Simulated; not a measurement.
**Geometry relaxation, with input and output: Mg₅₂Zn₁₂O₆₄ (part 3 of 3)**

The same run, continued: Mg₅₂Zn₁₂O₆₄ (128 atoms in the cell); DFT, PBEsol, PAW, plane waves; cutoff 420 eV, 1×1×1 k-mesh, Fermi–Dirac smearing of 0.01 eV. The structure was built on a prototype by a generator; it need not be a known phase.

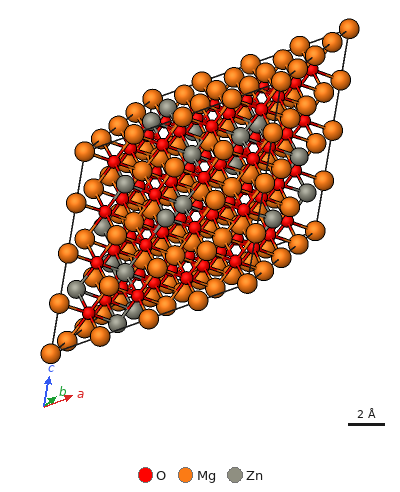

**Figure 1.** The structure as given in the input (ball-and-stick view of the cell of the calculation, seen slightly off an axis).

## Output, continued
```
--- Relaxed structure (3 steps of the walk, 3 accepted, 1 SCFs on fresh bases) ---
  F+E_penalty+E_count = -174848.64948943 eV   max|allowed force component| = 1.937e-2 eV/Å   (the final SCF, on the basis selected at the relaxed cell)
  cell:  # Å, volume = 1206.0187 Å³
    - [-6.6706107801721244e-21, 8.448404059286082, 8.448404059286082]
    - [8.448404059286082, -4.4207849272875175e-21, 8.448404059286082]
    - [8.448404059286082, 8.448404059286082, 1.4999998031868457e-20]
  atoms:
    - { symbol: O, position: [0.3771385741844523, 0.12285501988579561, 0.12453973586203537] }
    - { symbol: O, position: [0.8750629447027145, 0.1249725225280034, 0.12499543324149087] }
    - { symbol: O, position: [0.12464799521978753, 0.37570939769725853, 0.3742741381689752] }
    - { symbol: O, position: [0.3743806207879055, 0.6257151157617922, 0.12467473725688749] }
    - { symbol: O, position: [0.37417697029143565, 0.12632197828909347, 0.6257854274285917] }
    - { symbol: O, position: [0.6264599419807791, 0.377028145983786, 0.3731953959493679] }
    - { symbol: O, position: [0.8753019321633377, 0.6250138196536257, 0.1246645687357324] }
    - { symbol: O, position: [0.8759168037118934, 0.12399317887023703, 0.6232125978320893] }
    - { symbol: O, position: [0.12471387588213878, 0.8756252111035251, 0.37426284965307677] }
    - { symbol: O, position: [0.12349631802099764, 0.37676858627732096, 0.8735981851055772] }
    - { symbol: O, position: [0.3746131766318358, 0.6250172758227917, 0.6251659053579022] }
    - { symbol: O, position: [0.6268877622845892, 0.8736320317122181, 0.37289758160640274] }
    - { symbol: O, position: [0.6219706363278283, 0.37549840056206363, 0.8773406542747643] }
    - { symbol: O, position: [0.8749121787134293, 0.6282467106062999, 0.6244377444183201] }
    - { symbol: O, position: [0.12330552599274641, 0.8732086237532821, 0.8767433043900086] }
    - { symbol: O, position: [0.6248754142100016, 0.8755580666395805, 0.8747524332989476] }
    - { symbol: O, position: [0.12276960544121868, 0.37698902156376707, 0.12472185933204522] }
    - { symbol: O, position: [0.3752538064835693, 0.12476832355580614, 0.37541288933421624] }
    - { symbol: O, position: [0.6249117812043334, 0.37565016009540025, 0.12465406674214952] }
    - { symbol: O, position: [0.8728463648371303, 0.12398819321796067, 0.37625961638622824] }
    - { symbol: O, position: [0.1264012506910005, 0.8768047790363288, 0.1229445271420817] }
    - { symbol: O, position: [0.1263887473290466, 0.37382340010922577, 0.6261751886919015] }
    - { symbol: O, position: [0.374874012616463, 0.6253922059249067, 0.37456021067507306] }
    - { symbol: O, position: [0.6249174964256721, 0.8751161597301889, 0.12461398560664527] }
    - { symbol: O, position: [0.3751439366600139, 0.12247625160941167, 0.8740069138615353] }
    - { symbol: O, position: [0.6246270301250365, 0.3778782498087898, 0.6223038934897632] }
    - { symbol: O, position: [0.8722194726983062, 0.6254736305343683, 0.37482220306830916] }
    - { symbol: O, position: [0.8765715639574987, 0.12398767266597338, 0.8759953268048176] }
    - { symbol: O, position: [0.12478378694732695, 0.8752826227312906, 0.6248908445962111] }
    - { symbol: O, position: [0.3765467815578255, 0.6272624386827305, 0.872996800066669] }
    - { symbol: O, position: [0.6261470462317971, 0.8737811812724126, 0.6262225053883991] }
    - { symbol: O, position: [0.8744727739978586, 0.6255419281051979, 0.874622519626458] }
    - { symbol: O, position: [0.12487975423157531, 0.12261230370861347, 0.3768908632738806] }
    - { symbol: O, position: [0.37724962647841825, 0.3754442300330076, 0.12483021441244835] }
    - { symbol: O, position: [0.6275909454933262, 0.12528750937019711, 0.37209694823176015] }
    - { symbol: O, position: [0.8735870883962618, 0.3768940491655493, 0.1231890338472148] }
    - { symbol: O, position: [0.12726245469565683, 0.6260435126722736, 0.3743455734170166] }
    - { symbol: O, position: [0.37485806058898863, 0.8755848233961114, 0.12471913371069299] }
    - { symbol: O, position: [0.12368608626934646, 0.12668439747427868, 0.8762728320137624] }
    - { symbol: O, position: [0.3723280775412672, 0.3779156325737816, 0.6248226723314938] }
    - { symbol: O, position: [0.6246313607757925, 0.6256057763511456, 0.3744773109871511] }
    - { symbol: O, position: [0.8735172102524364, 0.8765511407698159, 0.12325960957855742] }
    - { symbol: O, position: [0.6245318653937731, 0.12286249631774104, 0.877314465841068] }
    - { symbol: O, position: [0.8756029099002931, 0.3743517776349397, 0.6240862678521394] }
    - { symbol: O, position: [0.12304114210485345, 0.6265656157363251, 0.8733261588682556] }
    - { symbol: O, position: [0.37459770601306697, 0.872699756839497, 0.6247998420800791] }
    - { symbol: O, position: [0.6234594022662259, 0.6270883004417975, 0.8762660048925834] }
    - { symbol: O, position: [0.8747995901513069, 0.8752255957194165, 0.6248342862483159] }
    - { symbol: O, position: [0.12478173247771156, 0.12273913144376784, 0.1248680064239767] }
    - { symbol: O, position: [0.6247290093525274, 0.12526723522757657, 0.12477832378148085] }
    - { symbol: O, position: [0.12450961170713737, 0.6253554029934861, 0.12500509442273922] }
    - { symbol: O, position: [0.12329028187597738, 0.12691915559474434, 0.6231916206904089] }
    - { symbol: O, position: [0.3731556603316436, 0.3766838008149279, 0.37321718344359034] }
    - { symbol: O, position: [0.6247822169486823, 0.6256652129388938, 0.12471794719277307] }
    - { symbol: O, position: [0.6274435097641107, 0.12285271162539518, 0.6246062325361823] }
    - { symbol: O, position: [0.8734346948002887, 0.3768387012660325, 0.376441489008141] }
    - { symbol: O, position: [0.12455337353006568, 0.6256197259449194, 0.6243758796011654] }
    - { symbol: O, position: [0.3748045694732337, 0.8755701181031411, 0.3746797777097125] }
    - { symbol: O, position: [0.37606478008764177, 0.37618475839521825, 0.873797000780528] }
    - { symbol: O, position: [0.6236401903730241, 0.6269781585747268, 0.6232303919426934] }
    - { symbol: O, position: [0.873262575577574, 0.8764984713857502, 0.3763145105595518] }
    - { symbol: O, position: [0.8760069635917049, 0.3742731318153276, 0.8758370293576225] }
    - { symbol: O, position: [0.37642462705719804, 0.8739648021533291, 0.8757446570271313] }
    - { symbol: O, position: [0.8745604495193703, 0.8755877698640805, 0.8747214285508231] }
    - { symbol: Mg, position: [1.0007275045214266, 0.9996607920256644, 0.00028586583728351656] }
    - { symbol: Mg, position: [0.4995757343120172, -0.0002218180824749838, 0.9992835977705083] }
    - { symbol: Mg, position: [1.0001790470461163, 0.5000578365053909, 0.9993965548991284] }
    - { symbol: Mg, position: [-0.00036520927558950127, -0.0004961705052119185, 0.49951152018648154] }
    - { symbol: Mg, position: [0.49978161315079606, 0.501505772251655, -0.00036023646431948553] }
    - { symbol: Mg, position: [0.7503986111568604, 0.2510127384231065, 0.24919220153364274] }
    - { symbol: Mg, position: [0.25021066347347154, 0.7511570139193511, 0.24887161859938] }
    - { symbol: Mg, position: [0.25050900907937945, 0.249980545376714, 0.7507259075783259] }
    - { symbol: Mg, position: [0.49920598689392387, 0.500547506044847, 0.4995662040536148] }
    - { symbol: Mg, position: [0.7500627347749944, 0.7502434671541982, 0.24851259969028083] }
    - { symbol: Mg, position: [0.2492232167288197, 0.7496061807719561, 0.7505335196230212] }
    - { symbol: Mg, position: [0.7498252968322161, 0.7502285239105444, 0.7510047671892716] }
    - { symbol: Mg, position: [0.9991213501112501, 8.423849790878402e-5, 0.25008228715479086] }
    - { symbol: Mg, position: [0.5002734446546805, 7.96039895213374e-5, 0.25050992218049506] }
    - { symbol: Mg, position: [0.7497012395923763, 0.2506041073472019, -0.000764767111799014] }
    - { symbol: Mg, position: [-1.3504385237339545e-5, 0.5004687337142761, 0.2505813404616037] }
    - { symbol: Mg, position: [0.2497401242374886, 0.7502548741720572, 0.9997321210659456] }
    - { symbol: Mg, position: [-0.00024393523734911327, 1.0006922707616508, 0.7496168714283795] }
    - { symbol: Mg, position: [0.25026646370485467, 0.24977046544010167, 0.4997885532553273] }
    - { symbol: Mg, position: [0.4997051006452861, 0.5002161849687912, 0.24987141111569033] }
    - { symbol: Mg, position: [0.7497972741196547, 0.7504813785856858, -0.0003740873062338945] }
    - { symbol: Mg, position: [0.49991459328285853, 0.00048455281737741496, 0.7483857924518275] }
    - { symbol: Mg, position: [0.7494203501492316, 0.25049685521558046, 0.5002054884260456] }
    - { symbol: Mg, position: [0.9990428900350162, 0.5009072850361814, 0.7487661608579197] }
    - { symbol: Mg, position: [0.2497087250606248, 0.7503608164485563, 0.49995668148463] }
    - { symbol: Mg, position: [0.5008942839146375, 0.5002048223576747, 0.7493143388387935] }
    - { symbol: Mg, position: [0.7502973662161128, 0.7495656022571817, 0.49970345948869765] }
    - { symbol: Mg, position: [1.0002475346178326, 0.2503015278595747, 1.0011000074422327] }
    - { symbol: Mg, position: [0.2494310187825732, 0.001628571929899153, 0.24933114839272127] }
    - { symbol: Mg, position: [0.4981014992624247, 0.25026097390092766, 1.0002884496035698] }
    - { symbol: Mg, position: [0.7502860602321844, -0.00025242177254208853, 0.2491078694627698] }
    - { symbol: Mg, position: [0.9993765375337965, 0.7493879959085045, 1.0005826844427912] }
    - { symbol: Mg, position: [-0.00011033945556540581, 0.2507965682095189, 0.4980297194671699] }
    - { symbol: Mg, position: [0.2486438527557063, 0.5008531122875406, 0.24904119981292688] }
    - { symbol: Mg, position: [0.4997975648944164, 0.7505583524366761, 1.0007825085814104] }
    - { symbol: Mg, position: [0.7507544040615433, 0.5007831122327924, 0.24923323076446136] }
    - { symbol: Mg, position: [0.7501508650336766, 1.000329052771499, 0.7503131954183025] }
    - { symbol: Mg, position: [0.000530233709913619, 0.7507222833100939, 0.4987607305316423] }
    - { symbol: Mg, position: [0.24952777916862817, 0.5001597661781301, 0.7510798906126612] }
    - { symbol: Mg, position: [0.49986686102214534, 0.7505263306404268, 0.4984733667306712] }
    - { symbol: Mg, position: [0.25047896512420376, 0.00018360337798672965, 0.9985131278332275] }
    - { symbol: Mg, position: [0.7496692328487913, 1.0007712538193294, -0.0004877023190379415] }
    - { symbol: Mg, position: [0.25061006189901014, 9.656375943614681e-5, 0.500416769294547] }
    - { symbol: Mg, position: [0.500069034889352, 0.24952398516069924, 0.2507327137799325] }
    - { symbol: Mg, position: [0.7492271155709446, 0.500914724164571, -0.001183024308237579] }
    - { symbol: Mg, position: [0.7484983144208432, 1.0001399758038876, 0.5003213996778079] }
    - { symbol: Mg, position: [-0.0005571469084942327, 0.2509020425682033, 0.749435712875459] }
    - { symbol: Mg, position: [0.2497885651069291, 0.5000799073399353, 0.4998095508770359] }
    - { symbol: Mg, position: [0.49988357173430326, 0.7504757163818558, 0.24975388345445604] }
    - { symbol: Mg, position: [0.7496176185293046, 0.5005868438719625, 0.5011272836772489] }
    - { symbol: Mg, position: [-0.0008194060518449398, 0.7509951041327869, 0.7489613005041929] }
    - { symbol: Mg, position: [0.500192161219104, 0.7514340289684049, 0.7487789814461935] }
    - { symbol: Zn, position: [0.24989447684860808, 0.2504925268830118, 0.24823190184056315] }
    - { symbol: Zn, position: [0.5006532243375869, -0.0006063016324487913, 0.5002880386176743] }
    - { symbol: Zn, position: [0.0006106702733010283, 0.5013133111110843, 0.49971050340624923] }
    - { symbol: Zn, position: [0.7493490749255791, 0.24933630434004522, 0.7505482734222204] }
    - { symbol: Zn, position: [0.2495487245342951, 0.25029122069306187, 0.999488769670241] }
    - { symbol: Zn, position: [0.2484863151221845, 0.9996827953913312, 0.7509295670790169] }
    - { symbol: Zn, position: [0.5004027658747618, 0.2515040744396326, 0.4984180852901952] }
    - { symbol: Zn, position: [0.7495776479341704, 0.5003328374911485, 0.7500632463334369] }
    - { symbol: Zn, position: [-0.0015173566655147103, 0.24954463891586642, 0.25103786156408736] }
    - { symbol: Zn, position: [0.2509431700991006, 0.5015303493283535, 0.9986413901047779] }
    - { symbol: Zn, position: [-0.0013189455441501297, 0.7515943395577998, 0.2504213923714866] }
    - { symbol: Zn, position: [0.5008426421319792, 0.24955023869727433, 0.7485604439475392] }
--- Löwdin populations: 128 sites ---
  site symbol       q [e]
     0      O      7.3238
     1      O      7.3733
     2      O      7.3240
     3      O      7.3739
     4      O      7.2987
     5      O      7.3477
     6      O      7.3747
     7      O      7.3477
     8      O      7.3738
     9      O      7.3481
    10      O      7.3729
    11      O      7.3490
    12      O      7.3236
    13      O      7.3236
    14      O      7.3483
    15      O      7.3735
    16      O      7.2739
    17      O      7.3240
    18      O      7.3729
    19      O      7.3474
    20      O      7.3487
    21      O      7.3479
    22      O      7.3731
    23      O      7.3731
    24      O      7.3249
    25      O      7.3241
    26      O      7.3242
    27      O      7.3483
    28      O      7.3732
    29      O      7.3481
    30      O      7.3490
    31      O      7.3738
    32      O      7.3230
    33      O      7.3225
    34      O      7.3232
    35      O      7.3481
    36      O      7.3227
    37      O      7.3738
    38      O      7.3474
    39      O      7.3228
    40      O      7.3725
    41      O      7.3485
    42      O      7.3234
    43      O      7.2979
    44      O      7.3487
    45      O      7.3232
    46      O      7.3485
    47      O      7.3729
    48      O      7.3234
    49      O      7.3735
    50      O      7.3238
    51      O      7.3482
    52      O      7.3482
    53      O      7.3732
    54      O      7.3239
    55      O      7.3487
    56      O      7.3727
    57      O      7.3737
    58      O      7.2990
    59      O      7.3492
    60      O      7.3483
    61      O      7.3477
    62      O      7.3479
    63      O      7.3735
    64     Mg      8.4742
    65     Mg      8.4731
    66     Mg      8.4741
    67     Mg      8.4735
    68     Mg      8.4735
    69     Mg      8.4743
    70     Mg      8.4734
    71     Mg      8.4738
    72     Mg      8.4744
    73     Mg      8.4732
    74     Mg      8.4742
    75     Mg      8.4726
    76     Mg      8.4743
    77     Mg      8.4746
    78     Mg      8.4752
    79     Mg      8.4753
    80     Mg      8.4752
    81     Mg      8.4751
    82     Mg      8.4758
    83     Mg      8.4750
    84     Mg      8.4748
    85     Mg      8.4747
    86     Mg      8.4754
    87     Mg      8.4742
    88     Mg      8.4748
    89     Mg      8.4750
    90     Mg      8.4751
    91     Mg      8.4733
    92     Mg      8.4747
    93     Mg      8.4754
    94     Mg      8.4743
    95     Mg      8.4735
    96     Mg      8.4742
    97     Mg      8.4745
    98     Mg      8.4731
    99     Mg      8.4734
   100     Mg      8.4745
   101     Mg      8.4742
   102     Mg      8.4747
   103     Mg      8.4736
   104     Mg      8.4728
   105     Mg      8.4734
   106     Mg      8.4744
   107     Mg      8.4745
   108     Mg      8.4740
   109     Mg      8.4719
   110     Mg      8.4755
   111     Mg      8.4737
   112     Mg      8.4745
   113     Mg      8.4731
   114     Mg      8.4737
   115     Mg      8.4737
   116     Zn     10.6064
   117     Zn     10.6081
   118     Zn     10.6078
   119     Zn     10.6081
   120     Zn     10.6080
   121     Zn     10.6096
   122     Zn     10.6085
   123     Zn     10.6094
   124     Zn     10.6087
   125     Zn     10.6077
   126     Zn     10.6079
   127     Zn     10.6059
  spilling = 0.009494 (of n_electrons = 1048.000000)
```

## Summary

```json
{"quantity": "outcome", "value": "converged"}
{"quantity": "space group (tolerance 0.01 Å)", "value": "P1 (1)"}
{"quantity": "electrons treated", "value": "1048"}
{"quantity": "free energy", "value": "−174848.6495 eV"}
{"quantity": "Fermi energy", "value": "10.729 eV"}
{"quantity": "pressure", "value": "−0.02 GPa"}
{"quantity": "largest force (length of the vector) at the end", "value": "0.025 eV/Å"}
{"quantity": "final cell", "value": "a = 11.948 Å, b = 11.948 Å, c = 11.948 Å, α = 60.00°, β = 60.00°, γ = 60.00°"}
{"quantity": "hardware", "value": "1 × NVIDIA GB300 Max-Q, 32 threads of Arm Neoverse-V2, 180 GiB of memory available, shared host"}
{"quantity": "wall time", "value": "6.3 s (CPU time 17 s)"}
{"quantity": "peak memory", "value": "2.2 GiB"}
```

The k-point mesh may be coarse for a cell of this size, so the results may not be converged.
